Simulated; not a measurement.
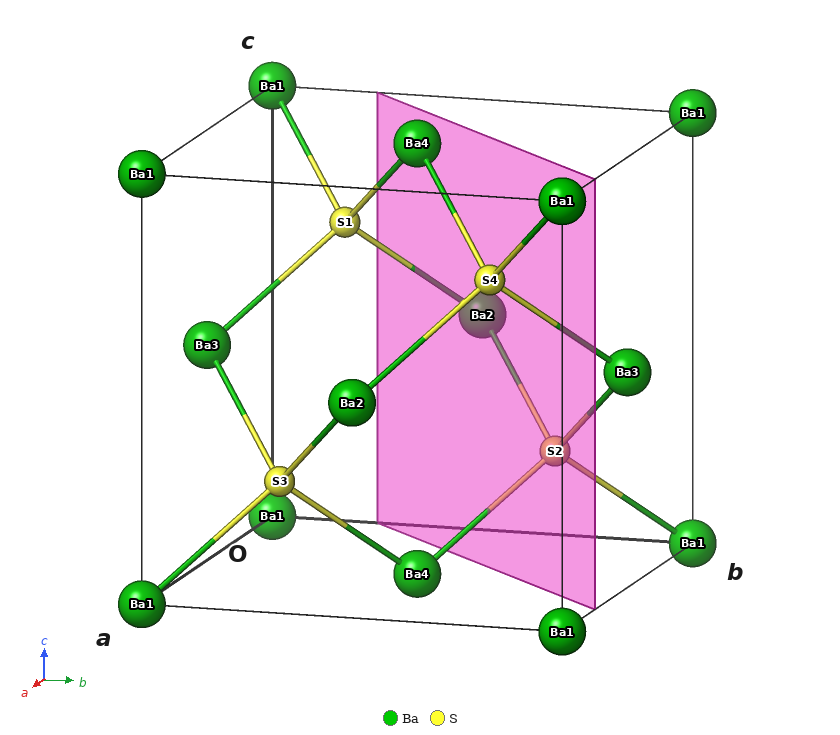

The shaded plane is a symmetry element of the crystal. Crystal: BaS, the input geometry of an electronic-structure calculation (not necessarily at equilibrium); the starting structure was generated, so it need not be a known form of this composition. The drawing is computed from the coordinates (standard cell, symmetry found to 0.002 Å).

a = 6.937 Å, b = 6.937 Å, c = 6.937 Å, α = 90.00°, β = 90.00°, γ = 90.00°.

```csv
atom,x,y,z
Ba1,0.0000,0.0000,0.0000
S1,0.2500,0.2500,0.7500
Ba2,0.0000,0.5000,0.5000
S2,0.2500,0.7500,0.2500
Ba3,0.5000,0.0000,0.5000
S3,0.7500,0.2500,0.2500
Ba4,0.5000,0.5000,0.0000
S4,0.7500,0.7500,0.7500
```

Question: Is it a mirror or a glide plane, and what is the operation?

Answer: It is a glide plane with glide vector (1/4, 1/4, 1/2), parallel to (1 −1 0), through (3/8, 5/8, 1/2): x, y, z → y, x+1/2, z+1/2.

Question: Onto which atom does it carry each atom (up to whole multiples of a, b and c)?

Answer: Ba1 → Ba2, S1 → S2, Ba2 → Ba4, S2 → S4, Ba3 → Ba1, S3 → S1, Ba4 → Ba3, S4 → S3.

The PBEsol single point behind this (2 atoms in its input) took 10 s on 4 threads (processor not recorded). The command was `dft run input.yaml --threads 4 --pin off --max-ram 4096MiB --backend cpu --events-out ev --progress --plain --runs-dir out`. The program was a development build.
